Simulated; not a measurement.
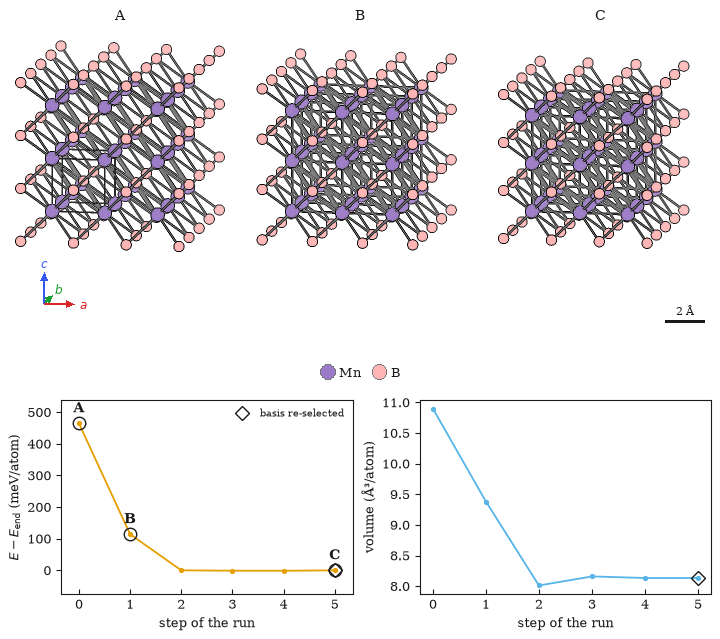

Frames of a relaxation of crystalline MnB (built on the caesium chloride_221 type) (coarse preliminary run), marked on the history of the run. The picture is a ball-and-stick view of the cell of the calculation, repeated 2 × 3 × 2 with one cell outlined, seen slightly off an axis.

Case: caesium chloride type (Pm-3m, No. 221).

The calculation used DFT PBE, scalar-relativistic, plane waves, PAW.

Input file:
```yaml
crystal:
  lattice:
    - [2.7935024696, 0.0, 0.0]
    - [0.0, 2.7935024696, 0.0]
    - [0.0, 0.0, 2.7935024696]
  atoms:
    - { symbol: Mn, position: [0.0, 0.0, 0.0], spin: 2.03 }
    - { symbol: B, position: [0.5, 0.5, 0.5], spin: -0.14 }
basis:
  ecutwfc: 420
kpoints:
  mp_grid: { grid: [6, 6, 6] }
hamiltonian:
  xc: pbe
scf:
  occupations: { method: gaussian, width: 0.1 }
  lower_state_search: "off"
output:
  forces: true
  stress: true
  eigenvalues: true
  populations: true
magnetization:
  spin_polarized: true
relax:
  adjacent_minimum: "off"
  f_tol: 0.04
  max_steps: 70
  cell: { stress_tol: 0.4 }
```

Run as
```bash
dft run input.yaml --threads 1 --pin off --max-ram 2560MiB --backend cpu --events-out ev --progress --plain --runs-dir out
```

What happens along the run?

Over 4 accepted moves (5 points after the start) the energy falls by 465 meV per atom. All forces vanish by symmetry, so only the cell relaxes. The pressure goes from −42.23 to −0.20 GPa. The SCF was repeated once at an unchanged geometry on a basis and grid sized afresh for the cell, which shifted the energy by 1.2 meV per atom at most. No atom moves by more than 0.005 Å relative to the cell. The drawn cell changes as follows: a = b = c 2.794 → 2.534 Å (−9.3 %); the volume changes by −25.4 %. Near-neighbour distances that change, for instance: Mn1–Mn1 2.794 → 2.534 Å, Mn1–B2 2.419 → 2.194 Å. The space group stays Pm-3m (No. 221). Energy changes below include the shifts from bases selected anew. From step 0 to 1: volume −13.9 %, energy −351 meV per atom. From step 1 to 5: volume −13.3 %, energy −114 meV per atom.

```csv
step,"E − E(0), meV/atom","pressure, GPa","volume, Å³/atom",note
0,0.00,-42.23,10.900,
1,-350.56,-28.11,9.382,
2,-464.72,3.99,8.012,
3,-465.95,-0.82,8.160,
4,-466.05,-0.08,8.135,
5,-464.84,-0.20,8.135,"same geometry, new basis"
```

Limits of the set-up: the k-point mesh may be coarse for a cell with partly filled bands.

The PBE cell relaxation behind this (2 atoms in its input) took 9.6 s on one thread of Intel Xeon Platinum 8488C (Sapphire Rapids), with a peak memory of 0.31 GiB. The host was shared, so the time is rough. The program was a development build.
